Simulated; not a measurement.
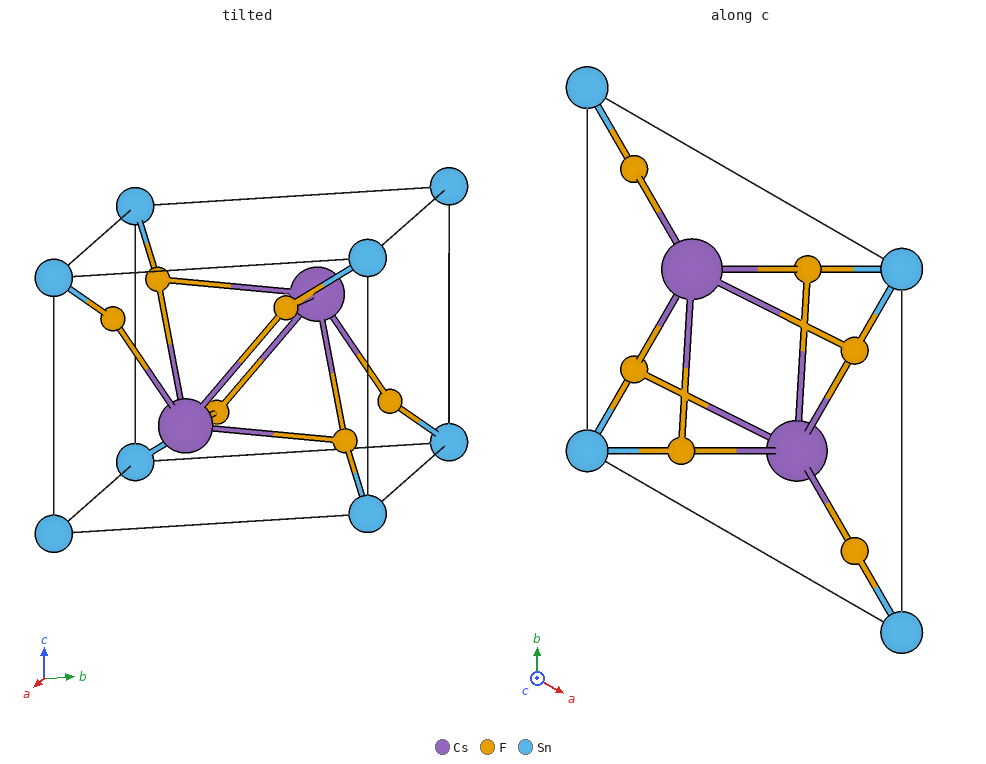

Shown here is a ball-and-stick view of the crystal, taken slightly off an axis and along the c axis. Atoms at the boundary of the conventional unit cell (the box) are drawn once for each face, edge or corner they touch. Cell: a = 6.45 Å, b = 6.45 Å, c = 5.21 Å, α = 90.00°, β = 90.00°, γ = 120.00°.

The cell started as a generated cell, made by putting these elements into a known structure type (the compound may or may not exist in this form). It is drawn as it came out of a relaxation with DFT, PAW plane waves, PBE.

Q: Explain the picture.

A: Its composition is Cs$_{2}$SnF$_{6}$. The symmetry is that of P-3m1 (No. 164), on a primitive hexagonal lattice. In the cell are 2 Cs, 1 Sn, 6 F, which makes 1 formula unit. Every Cs atom has twelve F at about 3.3 to 3.4 Å as neighbours. Each F atom is coordinated by four Cs and one Sn in a distorted square pyramidal arrangement (about 3.3 to 3.4 Å to Cs, 2.0 Å to Sn). Sn bonds to six F in an octahedral arrangement at about 2.0 Å. With all bonds counted the structure is a three-dimensional framework. Leaving out the bonds to Cs, what remains is separate SnF6 groups.

Electronic-structure method: DFT, PAW plane waves, PBE. Parameters: a 420 eV plane-wave basis, k-points on a 5×5×5 grid, Fermi-Dirac smearing of 0.056 eV, no spin polarisation.

Q: What does the calculation say: metal or gapped?

A: An insulator at this level, with a gap of 5.41 eV on the k-mesh.

Q: What charge does Bader's analysis assign to each element?

A: Cs +0.93 e; Sn +2.67 e; F -0.76 e.

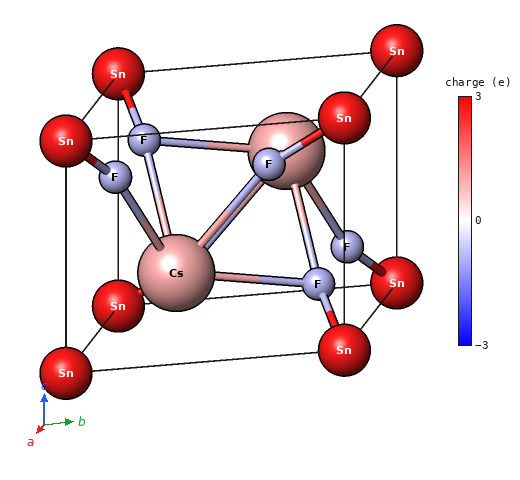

The atoms coloured by those charges. The run's cell of 9 atoms is drawn.

Q: Do the forces and the stress vanish for this geometry?

A: Yes. All forces vanish to within 0.01 eV/Å. The pressure is 0.0 GPa, close to zero.

The run behind this (9 atoms in its input) took 94 s on 2 threads of Arm Neoverse V1. Launch command: `dft run input.yaml --threads 2 --pin off --max-ram 3584MiB --backend cpu --events-out ev --progress --plain --runs-dir out`. The host was shared with other jobs. The program was a development build.
